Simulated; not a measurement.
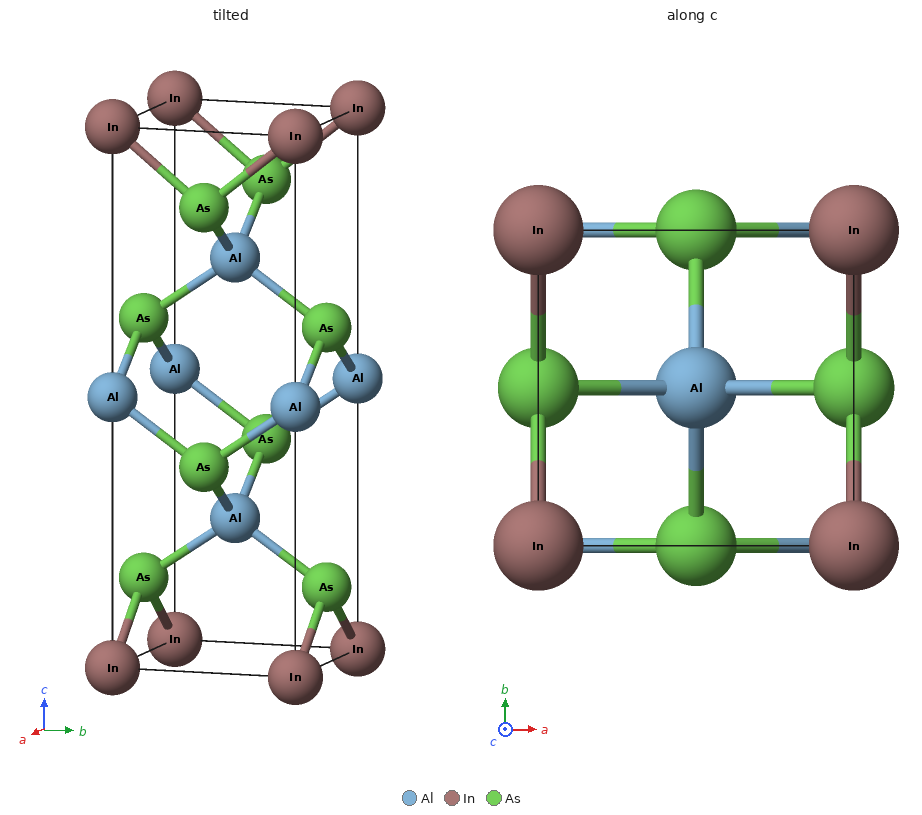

View slightly off an axis and along the c axis, drawn as a ball-and-stick model. The box is the conventional unit cell; atoms on or close to its faces, edges and corners are drawn wherever they repeat. Cell: a = 4.13 Å, b = 4.13 Å, c = 11.69 Å, α = 90.00°, β = 90.00°, γ = 90.00°.

Starting structure: a structure type filled with these elements by a generator (whether the compound takes this form wasn't checked). Earlier steps of the study, as a rule a relaxation of our own, may have changed the cell and positions, so they can lie some per cent off the listed ones. A calculation with the program used it as input.

Q: Caption:

A: The formula is Al$_{3}$InAs$_{4}$. The atoms follow space group P-4m2 (No. 115); the Bravais lattice is primitive tetragonal. In the cell are 3 Al, 1 In, 4 As, which makes 1 formula unit. About every Al there are four As in a tetrahedral arrangement at about 2.5 Å. Each In atom has four As in a distorted tetrahedral arrangement at about 2.6 Å around it. As takes two kinds of site: 2g with two Al and two In in a distorted tetrahedral arrangement (about 2.5 Å to Al, 2.6 Å to In); 2g with four Al in a tetrahedral arrangement at about 2.5 Å. The bonds build a three-dimensional framework.

Computed with DFT PBE, scalar-relativistic, plane waves, PAW. Settings: E_cut = 420 eV, k-point mesh 8×8×4, Gaussian smearing of 0.02 eV, no spin polarisation.

Q: Is it conducting or gapped at this level?

A: A semiconductor at this level, with a gap of 1.03 eV, direct.

Q: State the Bader charges by element.

A: Al +1.93 e; In +0.75 e; As -1.92 to -1.35 e.

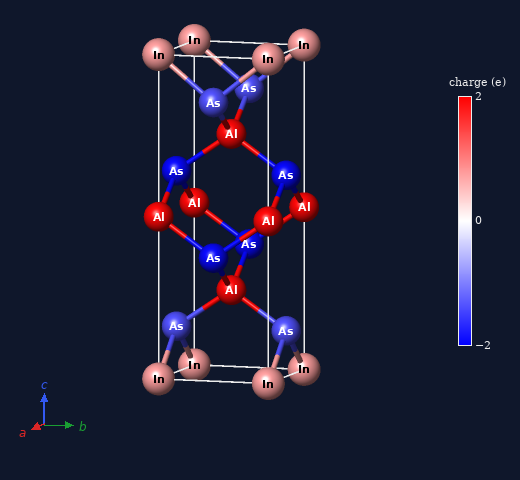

The atoms coloured by those charges. The run's cell of 8 atoms is drawn.

Q: Is the structure relaxed at this level of theory?

A: Yes. All forces vanish to within 0.01 eV/Å. The pressure is 0.0 GPa, close to zero.

Cost: the PBE single point behind this (8 atoms in its input) took 9.9 min of wall time on one thread of Intel Xeon at 2.5 GHz (Skylake/Cascade Lake), with a peak memory of 1.1 GiB. The command was `dft run input.yaml --threads 1 --pin off --max-ram 2560MiB --backend cpu --events-out ev --progress --plain --runs-dir out`. The host was shared, and the program was a development build.
